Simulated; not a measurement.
System: TiCo, space group P4/mmm (No. 123) (cell built by us, not taken from a database).

The given structure:
```
CELL_PARAMETERS angstrom
2.96290 0.00000 0.00000
0.00000 2.96290 0.00000
0.00000 0.00000 2.98862
ATOMIC_POSITIONS crystal
Co 0.00000 0.00000 0.00000
Ti 0.50000 0.50000 0.50000
```

One of the inputs:
```
crystal:
  lattice:
    - [2.9629008397, 0.0, 0.0]
    - [0.0, 2.9629008397, 0.0]
    - [0.0, 0.0, 2.9886209309]
  atoms:
    - { symbol: Co, position: [0.0, 0.0, 0.0], spin: 3.5 }
    - { symbol: Ti, position: [0.5, 0.5, 0.5] }
basis:
  ecutwfc: 420
kpoints:
  mp_grid: { grid: [14, 14, 14] }
hamiltonian:
  xc: pbe
scf:
  occupations: { method: gaussian, width: 0.1 }
  lower_state_search: "off"
output:
  forces: true
  stress: true
  eigenvalues: true
  populations: true
magnetization:
  spin_polarized: true
relax:
  adjacent_minimum: "off"
  f_tol: 0.01
  max_steps: 60
  cell: { stress_tol: 0.05 }
```

Command:
```bash
dft run input.yaml --threads 1 --pin off --max-ram 2560MiB --backend cpu --events-out ev --progress --plain --runs-dir out
```

How it was computed, with an electronic-structure code: several magnetic starts of one crystal ranked with cell and atoms relaxed in each order, signs over the magnetic atoms (u up, d down), a propagation vector with a half doubling the cell with reversed moments; plane-wave DFT of a periodic cell. Level: PBE.

- cell charge: 0 e
- exact exchange fraction: 0
- dispersion correction: none
- potentials: PAW default
- wave cutoff: 420 eV
- k mesh: 14x14x14
- occupation rule: Gaussian
- occupation width: 0.1 eV

The k mesh is that of the cell as given; doubled cells use half as many points along the doubled vectors; key: 1 = non-magnetic; 2 = parallel large; 3 = antiferromagnetic doubled q=(0 0 1/2).

What does the calculation give for the energy above the lowest of each magnetic start?

Among these starts the lowest is no. 2; the next, no. 3, is 11.6 meV/atom higher.

| magnetic start | energy above the lowest (meV/atom) | largest site moment (μB) | final order |
| --- | --- | --- | --- |
| no. 1 | 23.1 | 0.000 | non-magnetic |
| no. 2 | 0.0 | 0.989 | ferromagnetic |
| no. 3 | 11.6 | 0.738 | antiferromagnetic |

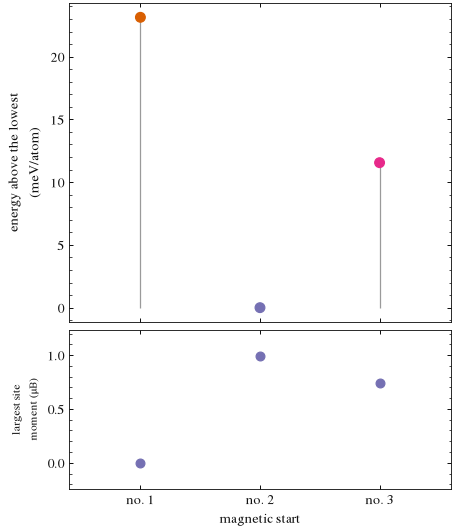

Run times: 3 timed runs behind this (PBE cell relaxation; inputs of 2 to 4 atoms) took 11 to 76 s of wall time each, on one thread of Intel Xeon Platinum 8488C (Sapphire Rapids). The hosts were shared, so the times are rough. The program was a development build.
